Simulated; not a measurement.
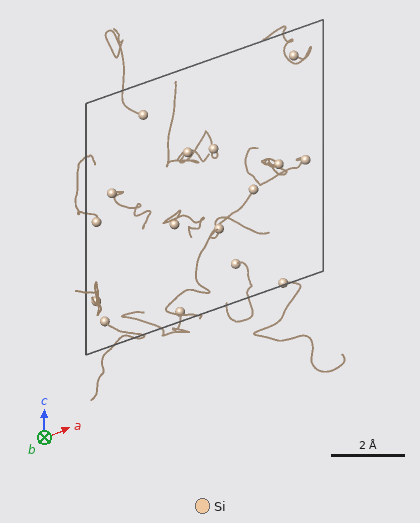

A Born-Oppenheimer molecular dynamics run of a 16-atom cell of Si, 300 fs long. It starts from the last geometry of an earlier run, with fresh velocities. Lines trace each atom's path, in the colour of its element; spheres stand at the starting positions. Seen along the b axis in the reduced simulation cell.

All numbers below come from DFT PBE, scalar-relativistic, plane waves, PAW. Run with plane-wave cutoff 200 eV; k-point mesh 2 × 2 × 2; Fermi-Dirac smearing 0.36 eV; low-accuracy preset; volume 1.15 times that of the reference cell; Langevin thermostat and barostat (NPT); set temperature 2940 K; time step 1.5 fs; friction 0.005 per fs; target pressure 5 GPa.

Input file:
```yaml
accuracy: low
crystal:
  lattice:
    - [0.0, 5.688954, 5.688954]
    - [5.688954, 0.0, 5.688954]
    - [5.688954, 5.688954, 0.0]
  atoms:
    - { symbol: Si, position: [-0.12354539, 0.15022202, -0.10138147] }
    - { symbol: Si, position: [0.04337645, 0.01986924, 0.19926247] }
    - { symbol: Si, position: [-0.18673593, 0.06517008, 0.48735438] }
    - { symbol: Si, position: [0.0445062, 0.20962012, 0.51362497] }
    - { symbol: Si, position: [0.24172387, 0.36292765, -0.12588416] }
    - { symbol: Si, position: [0.07953497, 0.68249108, 0.10692778] }
    - { symbol: Si, position: [-0.07382519, 0.54861966, 0.46745223] }
    - { symbol: Si, position: [0.10932477, 0.57389209, 0.60663837] }
    - { symbol: Si, position: [0.39695981, -0.02967768, 0.03963954] }
    - { symbol: Si, position: [0.63149893, -0.07576661, 0.15170245] }
    - { symbol: Si, position: [0.37334886, 0.09503624, 0.39491756] }
    - { symbol: Si, position: [0.42943827, 0.18942173, 0.66277126] }
    - { symbol: Si, position: [0.56109725, 0.31559372, 0.3150417] }
    - { symbol: Si, position: [0.83163434, 0.65276192, 0.00922832] }
    - { symbol: Si, position: [0.70664158, 0.45850208, 0.4226996] }
    - { symbol: Si, position: [0.53785671, 0.6770841, 0.64083071] }
basis:
  ecutwfc: 200.0
kpoints:
  mp_grid: { grid: [2, 2, 2] }
hamiltonian:
  xc: pbe
scf:
  occupations: { method: fermi_dirac, width: 0.36 }
  lower_state_search: "off"
md:
  timestep: 1.5
  n_steps: 200
  ensemble: npt_langevin
  temperature: 2940.0
  initial_velocities: maxwell_boltzmann
  seed: 460800
  friction: 0.005
  pressure: 5.0
  fix_cell: [shape]
```

Launched with:
```bash
dft run input.yaml --threads 1 --pin off --max-ram 3072MiB --backend cpu --events-out ev --progress --plain --runs-dir out
```

### How do the atoms move?

Root-mean-square distances from the starting positions over the second half, with the common drift of all atoms taken out: Si 1.86 Å. That is a large part of the typical shortest distance between atoms in the first frame, about 2.3 Å and still growing: the atoms leave their places as in a liquid. Bond changes: 55 Si–Si bonds form between 24 fs and 291 fs; 50 Si–Si bonds break between 54 fs and 294 fs; 2 Si–Si contacts open and close in turn. Over the second half the temperature averages 3281 K (spread ±459 K). The potential energy in the second half lies on average 117 meV per atom below the first frame. The mean pressure there is 7.1 GPa. The volume ends −15.4 % from the start. The plane-wave cutoff is below what these potentials need, so energies and forces are off.

Limits of the set-up: the k-point mesh may be coarse for a cell with partly filled bands; the cutoff lies below the recommended one; the program's low-accuracy preset was used.

Cost: the PBE dynamics run behind this (16 atoms in its input) took 8.1 min of wall time on one thread of Arm Neoverse V1. The host was shared, and the program was a development build.
